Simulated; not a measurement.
**What a change does: band-structure calculation on SnSe**

System: SnSe (2 atoms in the cell).
Method of run A: DFT, PBE, plane waves, PAW, no spin polarisation.

The structure was built on a prototype by a generator. The geometry comes from this level: r2SCAN (a point of a series of strains). Text and figures count atoms from 1; the logs count them from 0 in places.

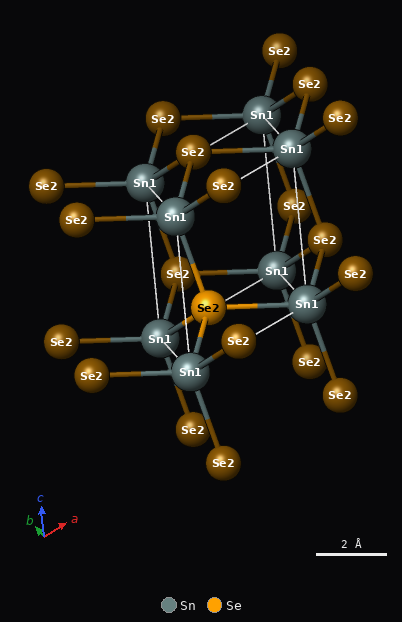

Figure 1. The input geometry (ball-and-stick view of the cell of the calculation, seen slightly off an axis; neighbours outside the cell are drawn fainter; atoms are numbered from 1 in the order of the input). Near neighbours in the crystal (not all of them lie inside the picture): Sn has 4 Se at 2.90 to 2.91 Å; Se has 4 Sn at 2.90 to 2.91 Å.

The input, run A:
```yaml
crystal:
  lattice:
    - [-0.0170441871, 3.3469401002, 3.3469401002]
    - [3.3469401002, -0.0170441871, 3.3469401002]
    - [3.3469401002, 3.3469401002, -0.0170441871]
  atoms:
    - { symbol: Sn, position: [-0.0004183446, -0.0004183446, -0.0004183446] }
    - { symbol: Se, position: [0.2504183446, 0.2504183446, 0.2504183446] }
kpoints:
  mp_grid: { grid: [6, 6, 6] }
  band_path:
    path:
      - [0.0, 0.0, 0.0]
      - [-0.5, -0.5, 0.0]
      - [-0.375, -0.375, 0.25]
      - [-0.375, 0.0, 0.375]
      - [0.0, 0.0, 0.5]
      - [-0.5, -0.25, 0.25]
      - [0.247396, -0.5, -0.247396]
      - [0.0, 0.5, 0.5]
    npoints: 1
hamiltonian:
  xc: pbe
scf:
  occupations: { method: fermi_dirac, width: 0.02 }
  n_extra_bands: 4
output:
  forces: true
  stress: true
  eigenvalues: true
```

Launched with:
```bash
dft run input.yaml --threads 4 --pin off --max-ram 3686MiB --backend cpu --events-out ev --progress --plain --runs-dir out
```

Hardware: 4 threads of an Arm (aarch64) CPU, shared host.

Output, shortened to warnings, some set-up lines, iterations and results (run A):
```
Basis set: ecut = 420 eV, 1459 PW (Γ), exchange–correlation on 64×64×64 points (8 copies of the dense FFT grid, shifted against one another)
Symmetry: 6 space group operations
k-points: 32 of 216 (time reversal used)
Initial density: superposition of atomic densities (neutral atoms: chi_scale 0, normalization atom), corrected by the library's trained network
[...]
SCF iter   1: F=—  HF=-11493.691896 eV  |F-HF|=—  |Δ(HF+E_count)|=         —  Δρ=2.62e-3  dr2=1.26e-2  ethr=1.77e-3  ⟨swp⟩=6.2  Hψ=3104  notcnv=0
SCF iter   2: F=—  HF=-11493.689479 eV  |F-HF|=—  |Δ(HF+E_count)|=   2.42e-3  Δρ=1.35e-3  dr2=2.24e-3  ethr=4.20e-5  ⟨swp⟩=2.9  Hψ=1222  notcnv=0
SCF iter   3: F=—  HF=-11493.689068 eV  |F-HF|=—  |Δ(HF+E_count)|=   4.11e-4  Δρ=4.47e-4  dr2=2.48e-4  ethr=7.47e-6  ⟨swp⟩=2.0  Hψ=902  notcnv=0
SCF iter   4: F=—  HF=-11493.689347 eV  |F-HF|=—  |Δ(HF+E_count)|=   2.80e-4  Δρ=1.56e-4  dr2=2.11e-5  ethr=8.27e-7  ⟨swp⟩=3.0  Hψ=1055  notcnv=0
SCF iter   5: F=—  HF=-11493.689359 eV  |F-HF|=—  |Δ(HF+E_count)|=   1.12e-5  Δρ=4.53e-5  dr2=1.27e-6  ethr=7.03e-8  ⟨swp⟩=2.0  Hψ=928  notcnv=0
SCF iter   6: F=-11493.689360 eV  HF=-11493.689360 eV  |F-HF|=9.00e-8  |Δ(HF+E_count)|=   1.56e-6  Δρ=7.88e-6  dr2=6.82e-8  ethr=3.33e-10  ⟨swp⟩=4.0  Hψ=2725  notcnv=0
SCF 1 converged in 6 iterations: F = -11493.689360 eV  dr2 = 6.82e-8
NSCF: frozen V_eff on 8 k-points
SCF converged after 6 iterations
Free energy (F): -11493.689360 eV
Harris-Foulkes:  -11493.689360 eV  (|F-HF|=9.00e-8)
Internal energy: -11493.689005 eV  (E = F + TS)
E sigma→0 (E₀):  -11493.689182 eV
Entropy (-TS):   -0.000356 eV (-0.178 meV/atom)
Fermi energy:    5.541718 eV
--- Per-component energies (eV) ---
  E_band       = -580.754460
  E_kinetic    = 302.639703
  E_local      = -4125.488687  (includes V_loc(G=0)·N_el)
  E_nonlocal   = -628.833372
  E_hartree    = 2096.994694
  E_xc         = -487.088305
  E_vxc        = -193.933368  (∫ρ·V_xc dr)
  E_paw        = -6043.108851  (= ΣΔE_a)
  E_vpaw       = -129.125998  (= ΣTr[D̂ρ^β])
  E_aug_tail   = -0.000590  (compensation charges beyond the density's cutoff)
  E_ewald      = -2608.803598
  E_smearing   = -0.000356  (= −TS)
  E_closure    = -0.000000  (closes the sum)
  Σ components = -11493.689360   (vs F -11493.689360, Δ=0.00e0)
--- Forces (eV/Å), atoms counted from 1 ---
  atom   1  Sn    -0.00558771    -0.00558771    -0.00558771
  atom   2  Se     0.00552918     0.00552918     0.00552918
  max |Σ_I F_I| component: 5.85e-5 eV/Å
--- Stress (GPa, compression-positive) ---
        1.007809      -0.051526      -0.051526
       -0.051526       1.007809      -0.051526
       -0.051526      -0.051526       1.007809
  P = ⅓ Tr σ = 1.0078 GPa (10.078 kbar)
```

The input of run B differs as follows (lines with − go, lines with + come):
```diff
-  xc: pbe
+  xc: r2scan
```

What does this change do to the results?

The total energies belong to different methods, so their difference says nothing on which is more stable or more accurate. The pressure goes from 1.01 to 0.25 GPa. The functional changes from PBE to r2SCAN. The number of SCF iterations is the same. The default cutoff goes from 420 to 500 eV with the change. The plane waves at Γ go from 1459 to 1917.

Output, shortened to warnings, some set-up lines, iterations and results (run B):
```
Basis set: ecut = 500 eV, 1917 PW (Γ), exchange–correlation on 144×144×144 points (64 copies of the dense FFT grid, shifted against one another)
Symmetry: 6 space group operations
k-points: 32 of 216 (time reversal used)
Initial density: superposition of atomic densities (neutral atoms: chi_scale 0, normalization atom), corrected by the library's trained network
[...]
SCF iter   1: F=—  HF=-11517.006860 eV  |F-HF|=—  |Δ(HF+E_count)|=         —  Δρ=5.59e-3  dr2=4.58e-2  dr2_τ=2.95e-3  ethr=1.77e-3  ⟨swp⟩=6.4  Hψ=3164  notcnv=0
SCF iter   2: F=—  HF=-11517.000160 eV  |F-HF|=—  |Δ(HF+E_count)|=   6.70e-3  Δρ=2.33e-3  dr2=5.27e-3  dr2_τ=7.78e-4  ethr=1.53e-4  ⟨swp⟩=3.6  Hψ=1506  notcnv=0
SCF iter   3: F=—  HF=-11516.998866 eV  |F-HF|=—  |Δ(HF+E_count)|=   1.29e-3  Δρ=8.44e-4  dr2=5.70e-4  dr2_τ=9.37e-6  ethr=1.76e-5  ⟨swp⟩=3.0  Hψ=1056  notcnv=0
SCF iter   4: F=—  HF=-11516.998953 eV  |F-HF|=—  |Δ(HF+E_count)|=   8.64e-5  Δρ=2.77e-4  dr2=4.47e-5  dr2_τ=1.35e-6  ethr=1.90e-6  ⟨swp⟩=2.0  Hψ=864  notcnv=0
SCF iter   5: F=—  HF=-11516.998953 eV  |F-HF|=—  |Δ(HF+E_count)|=   5.88e-7  Δρ=4.92e-5  dr2=2.34e-6  dr2_τ=4.42e-8  ethr=1.49e-7  ⟨swp⟩=2.0  Hψ=859  notcnv=0
SCF iter   6: F=-11516.998953 eV  HF=-11516.998953 eV  |F-HF|=4.36e-8  |Δ(HF+E_count)|=   6.76e-8  Δρ=8.63e-6  dr2=3.85e-8  dr2_τ=9.04e-10  ethr=3.33e-10  ⟨swp⟩=3.9  Hψ=2630  …
SCF 1 converged in 6 iterations: F = -11516.998953 eV  dr2 = 3.85e-8
NSCF: frozen V_eff on 8 k-points
SCF converged after 6 iterations
Free energy (F): -11516.998953 eV
Harris-Foulkes:  -11516.998953 eV  (|F-HF|=4.36e-8)
Internal energy: -11516.998870 eV  (E = F + TS)
E sigma→0 (E₀):  -11516.998912 eV
Entropy (-TS):   -0.000084 eV (-0.042 meV/atom)
Fermi energy:    5.458662 eV
--- Per-component energies (eV) ---
  E_band       = -603.922479
  E_kinetic    = 302.283857
  E_local      = -4126.032956  (includes V_loc(G=0)·N_el)
  E_nonlocal   = -628.930566
  E_hartree    = 2098.065597
  E_xc         = -473.350595
  E_vxc        = -210.540633  (∫ρ·V_xc dr)
  E_paw        = -6079.200948  (= ΣΔE_a)
  E_vpaw       = -148.972348  (= ΣTr[D̂ρ^β])
  E_aug_tail   = -0.000211  (compensation charges beyond the density's cutoff)
  E_vtau       = 12.138445  (kinetic-family band-sum trace: ∫τ·v_τ [+ j·A + Jᵃ·Aᵃ] dr)
  E_ewald      = -2608.803598
  E_core_change = -1.029450  (= ΣΔE_core)
  E_smearing   = -0.000084  (= −TS)
  E_closure    = -0.000000  (closes the sum)
  Σ components = -11516.998953   (vs F -11516.998953, Δ=0.00e0)
--- Forces (eV/Å), atoms counted from 1 ---
  atom   1  Sn    -0.00429722    -0.00429722    -0.00429722
  atom   2  Se     0.00428979     0.00428979     0.00428979
  max |Σ_I F_I| component: 7.43e-6 eV/Å
--- Stress (GPa, compression-positive) ---
        0.252997      -0.070529      -0.070529
       -0.070529       0.252997      -0.070529
       -0.070529      -0.070529       0.252997
  P = ⅓ Tr σ = 0.2530 GPa (2.530 kbar)
```

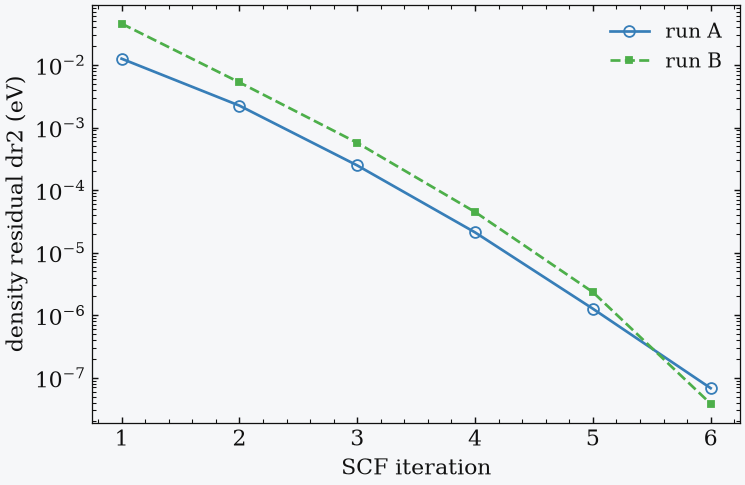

Figure 2. Convergence of the two runs: density residual dr2 against the SCF iteration. Run A takes 6 iterations in all, and run B takes 6.

The two runs side by side:

| quantity | run A | run B |
| --- | --- | --- |
| outcome | converged | converged |
| free energy per atom (eV) | −5746.8447 | −5758.4995 |
| pressure (GPa) | 1.01 | 0.25 |
| largest force (eV/Å) | 0.010 | 0.007 |
| SCF iterations | 6 | 6 |
| irreducible k-points | 32 | 32 |
| plane waves at Γ | 1459 | 1917 |
| wall time (shared host) | 1.7 s | 3.7 s |
